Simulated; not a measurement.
System: EuTe, space group Pm-3m (No. 221), 2 atoms in the cell, CsCl type.

```
Eu Te
1.0
     3.89630    0.00000    0.00000
     0.00000    3.89630    0.00000
     0.00000    0.00000    3.89630
Eu Te
1 1
Direct
  0.00000 0.00000 0.00000
  0.50000 0.50000 0.50000
```

DFT PBEsol, scalar-relativistic, plane waves, PAW, spin-polarised, 8×8×8 k mesh, Gaussian smearing of 0.05 eV.

How will the Eu f shell be filled?

Counting eigenvalues over 0.6 as filled, Eu has 7 filled f states (f⁷), 7 up and 0 down; the eigenvalues sum to 6.9.

The structure was built from a prototype or by substitution, so it need not be a known phase. Spin-orbit coupling is left out, which matters for Eu. Open shells can settle in several states, and this one need not be the lowest.

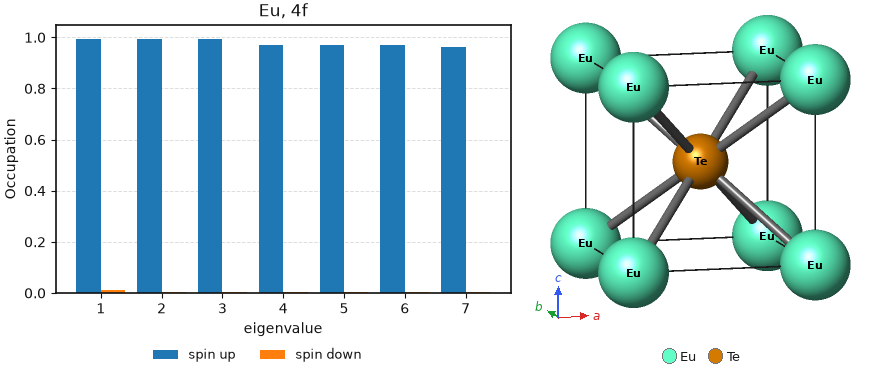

Eigenvalues of the local occupation matrix of the f shell (Löwdin-orthogonalised atomic projectors). The structure is drawn too.

The run behind this (2 atoms in its input, 2 SCF iterations) needed 7 s (wall time) on 4 threads (processor not recorded). The program was a development build.
